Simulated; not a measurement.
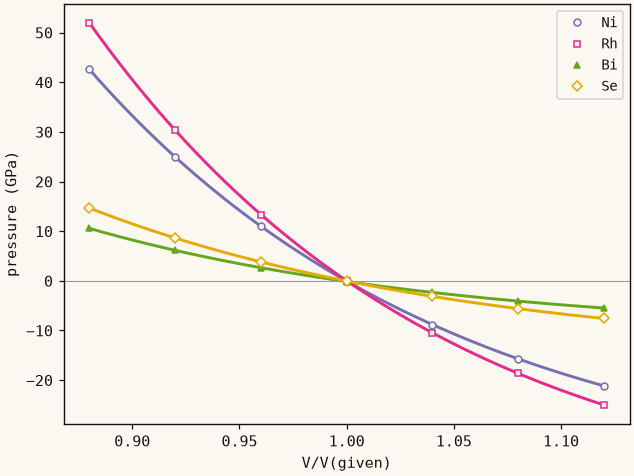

Method: plane-wave DFT, scalar-relativistic PAW made under PBE with cores redone for the functional, no dispersion; the given relaxed cell is scaled uniformly, energy at zero smearing counts from the unscaled cell, pressure at the given Fermi-Dirac smearing is positive in compression. Level: LDA, no spin polarisation.

```csv
setting,value
wave cutoff,420 eV
smearing width,0.1 eV
```

Figure. Pressure against V/V(given), with one curve for each element, for Bi, Ni, Rh and Se (all in space group P6/mmm (No. 191)).

Settings that differ: Ni: k mesh 11×11×15; Rh: k mesh 10×10×14; Bi: k mesh 8×8×11; Se: k mesh 9×9×11; V(given) differs: Ni 10.19 Å³/atom, Rh 13.60 Å³/atom, Bi 29.67 Å³/atom, Se 19.41 Å³/atom.

The fitted equilibrium volumes, smallest first, are Ni 10.17, Rh 13.57, Se 19.37, Bi 29.55 Å³/atom. The fitted bulk moduli, smallest first, are Bi 63, Se 87, Ni 248, Rh 297 GPa. For Ni, the pressure falls from 42.58 GPa at V/V(given) 0.88 to −21.16 GPa at 1.12, and changes sign near 1.00. For Rh, the pressure falls from 51.95 GPa at V/V(given) 0.88 to −25.00 GPa at 1.12, and changes sign near 1.00. For Bi, the pressure falls from 10.56 GPa at V/V(given) 0.88 to −5.48 GPa at 1.12, and changes sign near 1.00.

Note: held non-magnetic: a magnetic state may lie lower (Ni).

Run times: 28 timed runs behind this (inputs of 3 atoms) took 2.6 to 7.4 s of wall time each (median 3.5 s), on 2 threads of AMD EPYC 7R43 (Zen 3) or Intel Xeon Platinum 8488C (Sapphire Rapids). The hosts were shared, and the program was a development build.
